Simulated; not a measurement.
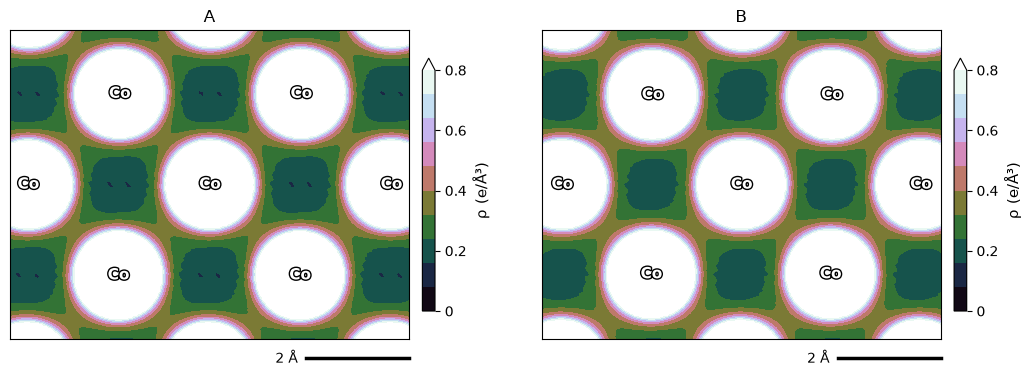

Co. The valence pseudo-density of two cells that differ in size, on the (11̄0) plane of each (indices in the axes of the calculation cell), at one length scale and on one colour scale: A has 11.8 Å³ an atom and B 11.3.

The calculation used an electronic-structure code, DFT, PBE, plane waves (420 eV) with PAW, scalar-relativistic.

The density is the valence pseudo-density of a PAW calculation; it isn't the true density close to the nuclei.

### What does the compression do to the bonding and the properties?

From the larger cell to the smaller, one Co–Co contact goes from 2.48 to 2.45 Å, and the density at its midpoint from 0.33 to 0.35 e/Å³; the pressure goes from −15 to −8 GPa.

Of two timed runs behind this (PBE equation of state), the shorter took 79 s of wall time and the longer 82 s, on one thread of Intel Xeon Platinum 8259CL (Skylake/Cascade Lake). Shared hosts; development build.
